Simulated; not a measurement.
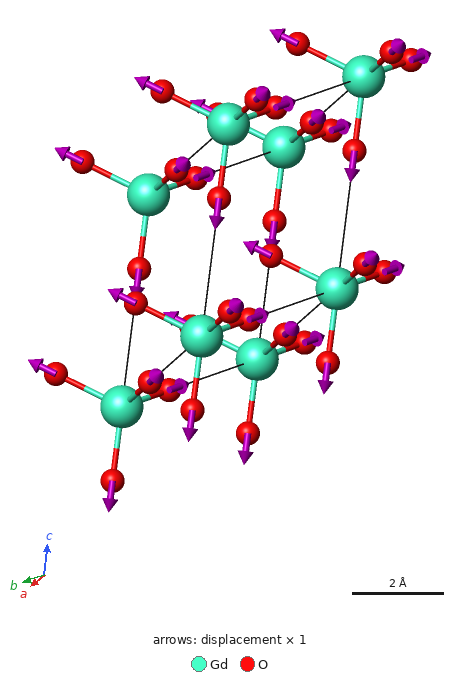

A relaxation of solid GdO$_{4}$ (a generated structure, set up in I-43m) (coarse preliminary run). The starting structure is drawn; purple arrows show the displacements, at their true length.

The picture is a ball-and-stick view of the cell of the calculation, seen from a free direction.

All numbers below come from an electronic-structure code, DFT PBE, scalar-relativistic, plane waves, PAW.

Input file:
```yaml
crystal:
  lattice:
    - [-2.71659912, 2.71659912, 2.71659912]
    - [2.71659912, -2.71659912, 2.71659912]
    - [2.71659912, 2.71659912, -2.71659912]
  atoms:
    - { symbol: Gd, position: [0.0, 0.0, 0.0], spin: 7.0 }
    - { symbol: O, position: [0.34959999, 0.34959999, 0.34959999] }
    - { symbol: O, position: [0.65040001, 0.0, 0.0] }
    - { symbol: O, position: [0.0, 0.0, 0.65040001] }
    - { symbol: O, position: [0.0, 0.65040001, 0.0] }
basis:
  ecutwfc: 420
kpoints:
  mp_grid: { grid: [4, 4, 4] }
hamiltonian:
  xc: pbe
scf:
  occupations: { method: gaussian, width: 0.1 }
  lower_state_search: "off"
output:
  forces: true
  stress: true
  eigenvalues: true
  populations: true
magnetization:
  spin_polarized: true
relax:
  adjacent_minimum: "off"
  f_tol: 0.04
  max_steps: 70
  cell: { stress_tol: 0.4 }
```

Run as
```bash
dft run input.yaml --threads 1 --pin off --max-ram 2560MiB --backend cpu --events-out ev --progress --plain --runs-dir out
```

Q: Atoms of which element are displaced furthest, and by how much?

A: Oxygen: up to 0.71 Å, against 0.00 Å for gadolinium.

Q: What did the optimiser do to the structure, and how much energy did it gain?

A: The largest moves relative to the cell, 0.71 Å, are those of O2, O3, O4 and O5. O2 goes along [1 1 1]. Gd stays in place. The volume changes by +0.4 %, with a = b = c 4.705 → 4.711 Å (+0.1 %). Among the contacts that change: Gd1–O2 1.645 → 2.355 Å, Gd1–O2 (another image) 3.060 → 2.355 Å. New near contacts form: Gd1–O2 (3.06 → 2.36 Å), Gd1–O3 (3.06 → 2.36 Å), Gd1–O4 (3.06 → 2.36 Å), Gd1–O5 (3.06 → 2.36 Å). The space group (tolerance 0.01 Å) goes from I-43m (No. 217) to Im-3m (No. 229). The energy falls by 9.550 eV per cell of the calculation in 6 accepted moves (7 points after the start). The largest force component goes from 5.3 to 0.00048 eV/Å. Pressure: 42.25 GPa at the start and −0.18 GPa at the end. The SCF was repeated once at an unchanged geometry on a basis and grid sized afresh for the cell, which shifted the energy by 0.4 meV per cell of the calculation at most. The run may lie on a higher electronic state than the lowest, so the end point isn't shown to be the ground-state structure. The run took 53 s on 1 thread of Arm Neoverse V1 (shared host), peak memory 0.33 GiB.
